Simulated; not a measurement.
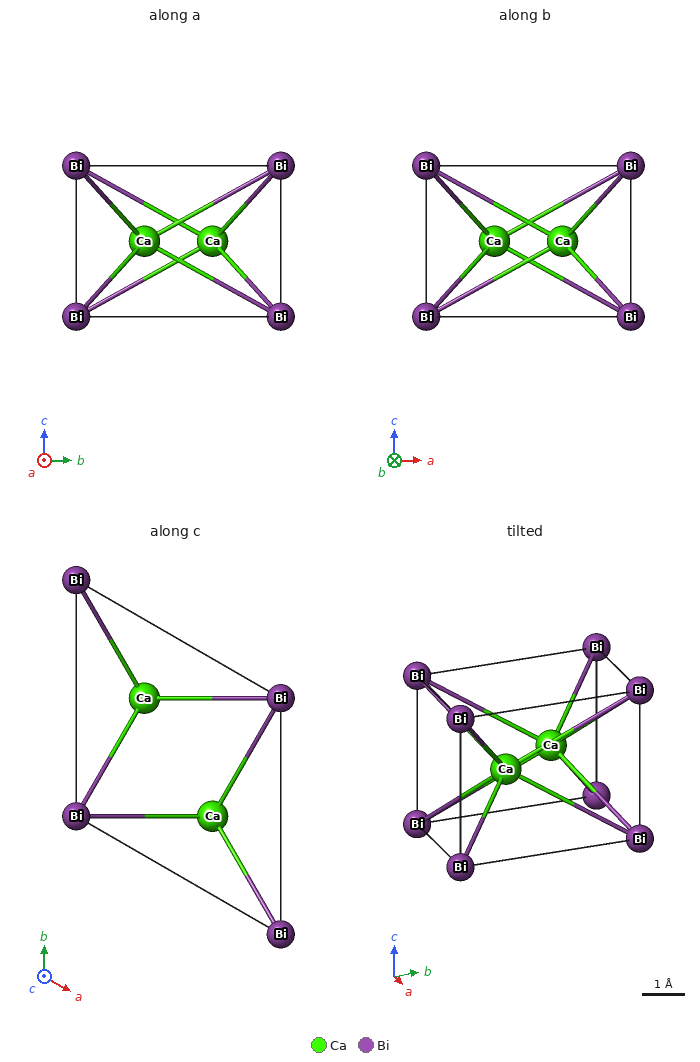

Ball-and-stick drawing of the structure, looking along the a axis, along the b axis, along the c axis and slightly off an axis. The parallelepiped is the conventional unit cell.

Lattice parameters: a = 5.655 Å, b = 5.655 Å, c = 3.615 Å, α = 90.00°, β = 90.00°, γ = 120.00°.

Reconstruct the structure as a table of Wyckoff sites.

Space group P6/mmm (No. 191).
| atom | site | x | y | z |
| --- | --- | --- | --- | --- |
| Ca | 2d | 0.3333 | 0.6667 | 0.5000 |
| Bi | 1a | 0.0000 | 0.0000 | 0.0000 |

Its origin is a structure type filled with these elements by a generator (whether the compound takes this form wasn't checked). What is shown is the relaxed result from DFT PBE, scalar-relativistic, plane waves, PAW.

Run time: the PBE cell relaxation behind this (6 atoms in its input) took 37 s of wall time on one thread of Intel Xeon 6975P-C (Granite Rapids), with a peak memory of 0.76 GiB. The host was shared, so the time is rough. The program was a development build.
